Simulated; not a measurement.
**AlRu: a changed input and its effect**

System: AlRu (P6₃/mmc, 4 atoms in the cell).
Method of run 1: DFT, PBE, all-electron LAPW, scalar-relativistic, no spin polarisation.

Text and figures count atoms from 1; the logs count them from 0 in places.

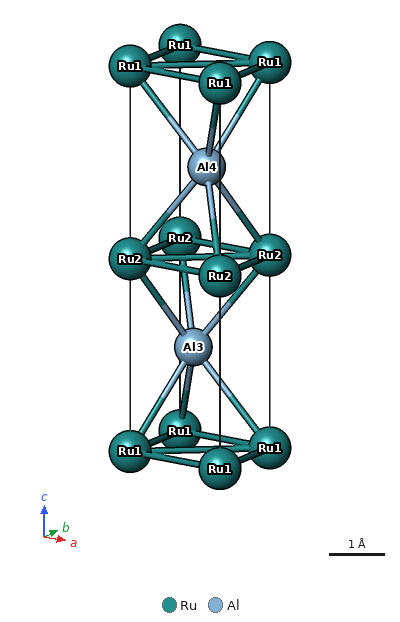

Fig. 1: The structure as given in the input (ball-and-stick view of the cell of the calculation, seen slightly off an axis; atoms are numbered from 1 in the order of the input). Near neighbours in the crystal (not all of them lie inside the picture): Ru has 6 Al at 2.31 Å and 6 Ru at 2.57 Å; Al has 6 Al at 2.57 Å and 6 Ru at 2.31 Å.

**Input file, run 1**
```yaml
crystal:
  lattice:
    - [2.5732285111, 0.0, 0.0]
    - [-1.2866142556, 2.2284812604, 0.0]
    - [0.0, 0.0, 7.0960349463]
  atoms:
    - { symbol: Ru, position: [0.0, 0.0, 0.0] }
    - { symbol: Ru, position: [0.0, 0.0, 0.5] }
    - { symbol: Al, position: [0.3333333333, 0.6666666667, 0.25] }
    - { symbol: Al, position: [0.6666666667, 0.3333333333, 0.75] }
kpoints:
  mp_grid: { grid: [11, 11, 6] }
scf:
  occupations: { method: fermi_dirac, width: 0.08 }
hamiltonian:
  xc: pbe
  pseudopotentials: { kind: all_electron, lapw: { basis_error: 0.001 } }
output:
  forces: true
  stress: true
  eigenvalues: true
  populations: true
```

Launched with:
```bash
dft run input.yaml --threads 1 --pin off --max-ram 3072MiB --backend cpu --events-out ev --progress --plain --runs-dir out
```

Hardware: 1 thread of Intel Xeon @ 2.90GHz (Ice Lake), 64 GiB of memory available, shared host.

**Output, shortened to warnings, some set-up lines, iterations and results (run 1)**
```
Basis set: ecut = 314.6278983967237 eV, 513 PW (Γ), exchange–correlation at level 2
Symmetry: 24 space group operations
k-points: 64 of 726
Initial density: superposition of atomic densities (chi_scale 0.1, normalization cell, long waves kept (reshape's long-wave potential 0.00 eV rms))
[...]
SCF iter   1: F=—  HF=-259803.737737 eV  |F-HF|=—  |Δ(HF+E_count)|=         —  Δρ=5.47e-2  dr2=1.14e0  ethr=1.32e-3  ⟨swp⟩=2.1  Hψ=21064  notcnv=0
SCF iter   2: F=—  HF=-259802.821633 eV  |F-HF|=—  |Δ(HF+E_count)|=   9.16e-1  Δρ=2.35e-2  dr2=3.41e-1  ethr=1.32e-3  ⟨swp⟩=2.9  Hψ=10175  notcnv=0
SCF iter   3: F=—  HF=-259802.632518 eV  |F-HF|=—  |Δ(HF+E_count)|=   1.89e-1  Δρ=1.63e-2  dr2=7.71e-2  ethr=3.97e-4  ⟨swp⟩=2.0  Hψ=9619  notcnv=0
SCF iter   4: F=—  HF=-259802.608920 eV  |F-HF|=—  |Δ(HF+E_count)|=         —  Δρ=5.18e-3  dr2=1.26e-2  ethr=8.97e-5  ⟨swp⟩=2.0  Hψ=9505  notcnv=0
SCF iter   5: F=—  HF=-259802.606734 eV  |F-HF|=—  |Δ(HF+E_count)|=   2.19e-3  Δρ=1.41e-3  dr2=5.72e-4  ethr=6.66e-7  ⟨swp⟩=2.0  Hψ=16340  notcnv=0
SCF iter   6: F=—  HF=-259802.606271 eV  |F-HF|=—  |Δ(HF+E_count)|=   4.63e-4  Δρ=2.14e-4  dr2=1.35e-5  ethr=6.65e-7  ⟨swp⟩=2.0  Hψ=9507  notcnv=0
SCF iter   7: F=—  HF=-259802.606259 eV  |F-HF|=—  |Δ(HF+E_count)|=   1.25e-5  Δρ=5.33e-5  dr2=8.93e-7  ethr=1.57e-8  ⟨swp⟩=2.0  Hψ=9506  notcnv=0
SCF iter   8: F=—  HF=-259802.606258 eV  |F-HF|=—  |Δ(HF+E_count)|=   4.98e-7  Δρ=1.77e-5  dr2=1.26e-7  ethr=1.04e-9  ⟨swp⟩=2.0  Hψ=9506  notcnv=0
SCF iter   9: F=-259802.606258 eV  HF=-259802.606258 eV  |F-HF|=1.43e-8  |Δ(HF+E_count)|=   3.26e-8  Δρ=5.12e-6  dr2=1.14e-8  ethr=1.46e-10  ⟨swp⟩=2.0  Hψ=9506  notcnv=0
SCF 1 converged in 9 iterations: F = -259802.606258 eV  dr2 = 1.14e-8
SCF converged after 9 iterations
Free energy (F): -259802.606258 eV
Harris-Foulkes:  -259802.606258 eV  (|F-HF|=1.43e-8)
Internal energy: -259802.573763 eV  (E = F + TS)
E sigma→0 (E₀):  -259802.590010 eV
Entropy (-TS):   -0.032495 eV (-8.124 meV/atom)
Fermi energy:    25.657883 eV
--- Per-component energies (eV) ---
  E_band       = -10540.602966
  E_kinetic    = 269758.298077
  E_xc         = -8320.008237
  E_electrostatic = -521240.863603  (all electrons and nuclei)
  E_smearing   = -0.032495  (= −TS)
  E_closure    = 0.000000  (closes the sum)
  E_atoms      = -259779.453627  (free atoms, spherical and without spin; not in F)
  Σ components = -259802.606258   (vs F -259802.606258, Δ=0.00e0)
  Basis errors (estimates in eV, not in F): energy 3.0e-4 per atom: plane waves 2.5e-4 (1.3e-4 summed), levels above the bands 9.1e-67, relativity 3.6e-8, radial functions 4.4e-5, core shells 2.5e-7; eigenvalues (radial functions only) 2.1e-6; not estimated: angular momenta, meshes, grids; target …
--- Forces (eV/Å), atoms counted from 1 ---
  atom   1  Ru     0.00000000     0.00000000     0.00000000
  atom   2  Ru     0.00000000     0.00000000     0.00000000
  atom   3  Al    -0.00000000     0.00000000     0.00000000
  atom   4  Al     0.00000000    -0.00000000     0.00000000
  max |Σ_I F_I| component: 4.63e-18 eV/Å
--- Stress (GPa, compression-positive) ---
      127.466878       0.000000      -0.000000
        0.000000     127.466878       0.000000
       -0.000000       0.000000     127.461290
  P = ⅓ Tr σ = 127.4650 GPa (1274.650 kbar)
--- Löwdin populations: 4 sites ---
  site symbol       q [e]
     0     Ru     44.0362
     1     Ru     44.0362
     2     Al     12.8490
     3     Al     12.8490
  spilling = 0.002013 (of n_electrons = 114.000000)
```

The input of run 2 differs as follows (lines with − go, lines with + come):
```diff
-  pseudopotentials: { kind: all_electron, lapw: { basis_error: 0.001 } }
+  pseudopotentials: { kind: paw }
```

How does run 2 compare with run 1?

The total energies belong to different models, so their difference says nothing on which is more stable or more accurate. The pressure goes from 127.47 to 127.92 GPa. The SCF takes 6 iterations against 9. The plane waves at Γ go from 513 to 821. On the same kind of shared host run 2 took about 0.097 times as long. The two runs start from different initial densities, which also moves the count.

**Output, shortened to warnings, some set-up lines, iterations and results (run 2)**
```
Basis set: ecut = 420 eV, 821 PW (Γ), exchange–correlation on 36×36×96 points (8 copies of the dense FFT grid, shifted against one another)
Symmetry: 24 space group operations
k-points: 64 of 726
Initial density: superposition of atomic densities (neutral atoms: chi_scale 0, normalization atom), corrected by the library's trained network
[...]
SCF iter   1: F=—  HF=-12829.569192 eV  |F-HF|=—  |Δ(HF+E_count)|=         —  Δρ=9.26e-3  dr2=4.43e-2  ethr=1.77e-3  ⟨swp⟩=6.8  Hψ=7408  notcnv=0
SCF iter   2: F=—  HF=-12829.558505 eV  |F-HF|=—  |Δ(HF+E_count)|=   1.07e-2  Δρ=5.76e-3  dr2=1.93e-2  ethr=1.16e-4  ⟨swp⟩=1.1  Hψ=1994  notcnv=0
SCF iter   3: F=—  HF=-12829.553167 eV  |F-HF|=—  |Δ(HF+E_count)|=   5.34e-3  Δρ=4.40e-4  dr2=5.29e-5  ethr=5.08e-5  ⟨swp⟩=2.2  Hψ=2351  notcnv=0
SCF iter   4: F=—  HF=-12829.553022 eV  |F-HF|=—  |Δ(HF+E_count)|=   1.45e-4  Δρ=1.55e-4  dr2=5.56e-6  ethr=1.39e-7  ⟨swp⟩=2.1  Hψ=2699  notcnv=0
SCF iter   5: F=-12829.553024 eV  HF=-12829.553024 eV  |F-HF|=5.09e-8  |Δ(HF+E_count)|=   2.27e-6  Δρ=3.03e-5  dr2=7.44e-8  ethr=1.46e-8  ⟨swp⟩=2.0  Hψ=2600  notcnv=0
SCF iter   6: F=-12829.553024 eV  HF=-12829.553024 eV  |F-HF|=1.13e-8  |Δ(HF+E_count)|=   7.08e-8  Δρ=6.65e-6  dr2=1.43e-8  ethr=1.96e-10  ⟨swp⟩=3.9  Hψ=6931  notcnv=0
SCF 1 converged in 6 iterations: F = -12829.553024 eV  dr2 = 1.43e-8
SCF converged after 6 iterations
Free energy (F): -12829.553024 eV
Harris-Foulkes:  -12829.553024 eV  (|F-HF|=1.13e-8)
Internal energy: -12829.520637 eV  (E = F + TS)
E sigma→0 (E₀):  -12829.536831 eV
Entropy (-TS):   -0.032387 eV (-8.097 meV/atom)
Fermi energy:    22.665053 eV
--- Per-component energies (eV) ---
  E_band       = -30.137987
  E_kinetic    = 1126.701652
  E_local      = -3321.903031  (includes V_loc(G=0)·N_el)
  E_nonlocal   = 718.616868
  E_hartree    = 1232.724075
  E_xc         = -478.356526
  E_vxc        = -559.801833  (∫ρ·V_xc dr)
  E_paw        = -7863.359384  (= ΣΔE_a)
  E_vpaw       = -459.206364  (= ΣTr[D̂ρ^β])
  E_aug_tail   = -0.000362  (compensation charges beyond the density's cutoff)
  E_ewald      = -4243.943928
  E_smearing   = -0.032387  (= −TS)
  E_closure    = 0.000000  (closes the sum)
  Σ components = -12829.553024   (vs F -12829.553024, Δ=0.00e0)
--- Forces (eV/Å), atoms counted from 1 ---
  atom   1  Ru     0.00000000    -0.00000000     0.00000000
  atom   2  Ru     0.00000000     0.00000000     0.00000000
  atom   3  Al    -0.00000000     0.00000000     0.00000000
  atom   4  Al     0.00000000    -0.00000000     0.00000000
  max |Σ_I F_I| component: 4.63e-18 eV/Å
--- Stress (GPa, compression-positive) ---
      127.913286       0.000000      -0.000000
        0.000000     127.913286       0.000000
       -0.000000       0.000000     127.929137
  P = ⅓ Tr σ = 127.9186 GPa (1279.186 kbar)
--- Löwdin populations: 4 sites ---
  site symbol       q [e]
     0     Ru     16.1042
     1     Ru     16.1042
     2     Al      2.7742
     3     Al      2.7742
  spilling = 0.006397 (of n_electrons = 38.000000)
```

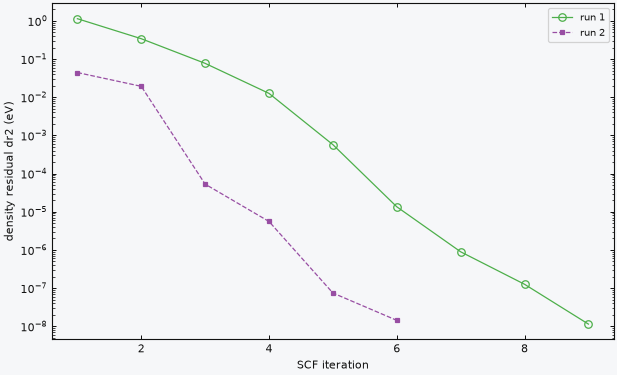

Fig. 2: Convergence of the two runs: density residual dr2 against the SCF iteration. Run 1 takes 9 iterations in all, and run 2 takes 6.

**The two runs side by side**

| quantity | run 1 | run 2 |
| --- | --- | --- |
| outcome | converged | converged |
| free energy per atom (eV) | −64950.6516 | −3207.3883 |
| energy per atom, smearing taken to zero (eV) | −64950.6475 | −3207.3842 |
| pressure (GPa) | 127.47 | 127.92 |
| largest force (eV/Å) | 0.000 | 0.000 |
| SCF iterations | 9 | 6 |
| irreducible k-points | 64 | 64 |
| plane waves at Γ | 513 | 821 |
| wall time (shared host) | 50 s | 4.8 s |

For run 1: The cell is under a pressure of 127 GPa at this level, so it is not at its volume of zero pressure. For run 2: The cell is under a pressure of 128 GPa at this level, so it is not at its volume of zero pressure.
